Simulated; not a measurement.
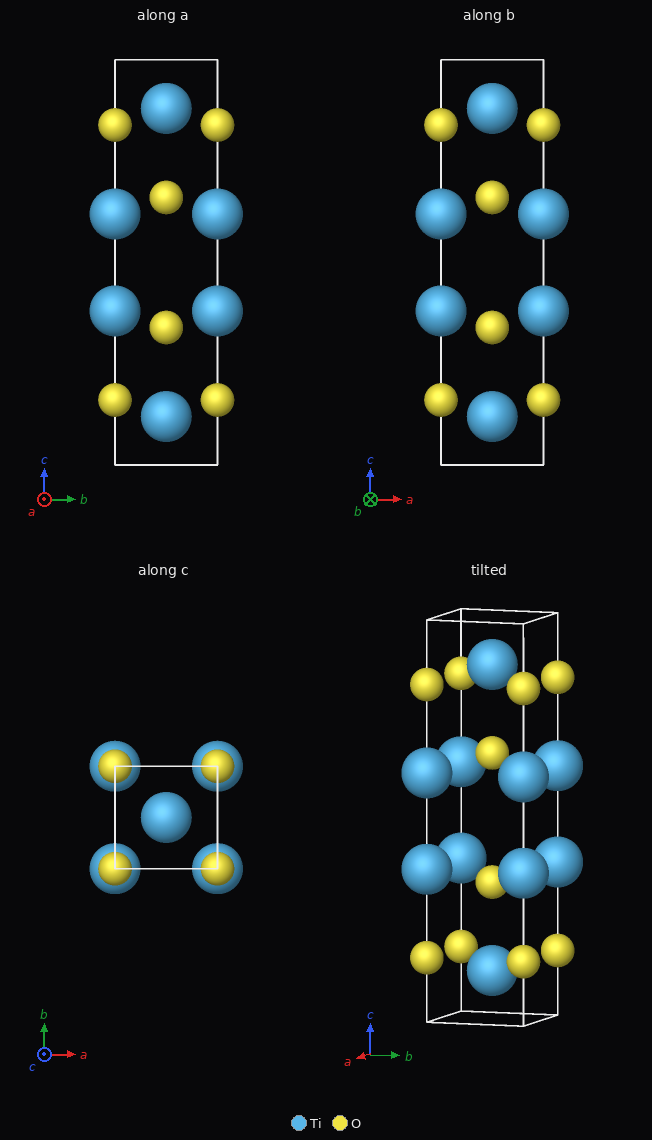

The structure above is drawn in spheres-only style and viewed along the a axis, along the b axis, along the c axis and slightly off an axis. The edges of the conventional unit cell are marked.

Lattice parameters: a = 2.833 Å, b = 2.833 Å, c = 11.201 Å, α = 90.00°, β = 90.00°, γ = 90.00°.

### Give the atomic positions as a table of Wyckoff sites, with free fractional coordinates to two decimals.

Space group I4/mmm (No. 139).
```json
{"atom": "Ti", "site": "4e", "x": "0.50", "y": "0.50", "z": "0.12"}
{"atom": "O", "site": "4e", "x": "0.00", "y": "0.00", "z": "0.16"}
```

The initial geometry was a random cell made by a generator, so it need not be a real form of the compound. Earlier steps of the study, as a rule a relaxation of our own, may have changed the cell and positions, so they can lie some per cent off the listed ones. It went into a calculation with the program.

The PBE single point behind this (4 atoms in its input) took 1.9 min of wall time on one thread of Intel Xeon Platinum 8488C (Sapphire Rapids), with a peak memory of 1.4 GiB. The host was shared, and the program was a development build.
